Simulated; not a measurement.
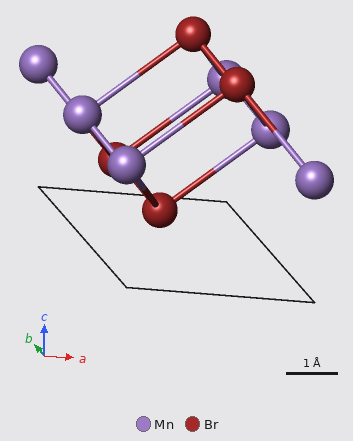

Normal modes of a free-standing layer of MnBr2 (a generated structure), space group P-3m1 (No. 164), at the zone centre. The picture is a ball-and-stick view of the 1 × 2 repeat of the cell, outlined in the plane, without the vacuum, seen slightly off an axis.

Level of theory: DFT PBE, scalar-relativistic, plane waves, PAW.

The input:
```yaml
crystal:
  lattice:
    - [3.8861951416, 0.0, 0.0]
    - [-1.9430975708, 3.3655437167, 0.0]
    - [0.0, 0.0, 30.076566]
  atoms:
    - { symbol: Mn, position: [0.0, 0.0, 0.299236], spin: 4.88 }
    - { symbol: Br, position: [0.3333333333, 0.6666666667, 0.2490629886], spin: 0.12 }
    - { symbol: Br, position: [0.6666666667, 0.3333333333, 0.3494090114], spin: 0.12 }
  periodic: [true, true, false]
basis:
  ecutwfc: 420
kpoints:
  mp_grid: { grid: [12, 12, 1] }
hamiltonian:
  xc: pbe
scf:
  occupations: { method: gaussian, width: 0.02 }
output:
  eigenvalues: true
  populations: true
magnetization:
  spin_polarized: true
phonons:
  method: dfpt
  eigenvectors: true
```

Launched with:
```bash
dft run input.yaml --threads 1 --pin off --max-ram 3072MiB --backend cpu --events-out ev --progress --plain --runs-dir out
```

Frequencies are those without the non-analytic (LO–TO) term.

Question: Give the spectrum at this point.

Answer: The calculation's cell holds 3 atoms, so there are 6 optical modes, in 4 levels. The optical modes span E_g + E_u + A₁g + A₂u. No level is unstable.

| level | symmetry | frequency (cm⁻¹) | activity |
| --- | --- | --- | --- |
| 1 | E_g | 78 | Raman-active |
| 2 | E_u | 119 | infrared-active |
| 3 | A₁g | 138 | Raman-active |
| 4 | A₂u | 219 | infrared-active |

The displacement patterns (one member of each degenerate set):

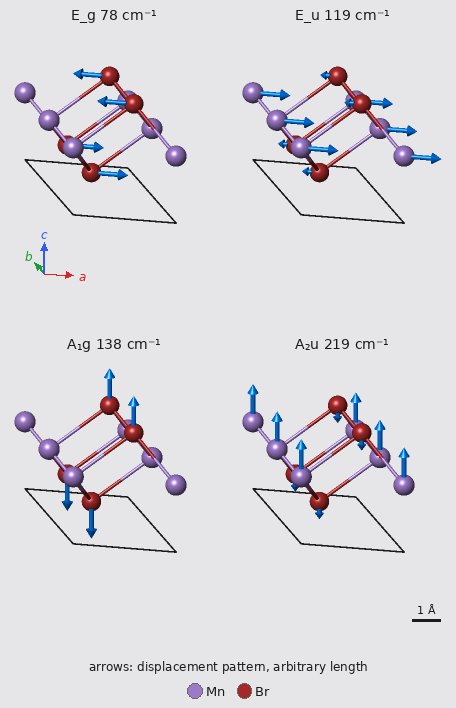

Run time: the PBE phonon run behind this needed 8.9 min (wall time) on one thread of Intel Xeon Platinum 8223CL (Skylake/Cascade Lake), with a peak memory of 2.1 GiB. The host was shared with other jobs. The program was a development build.
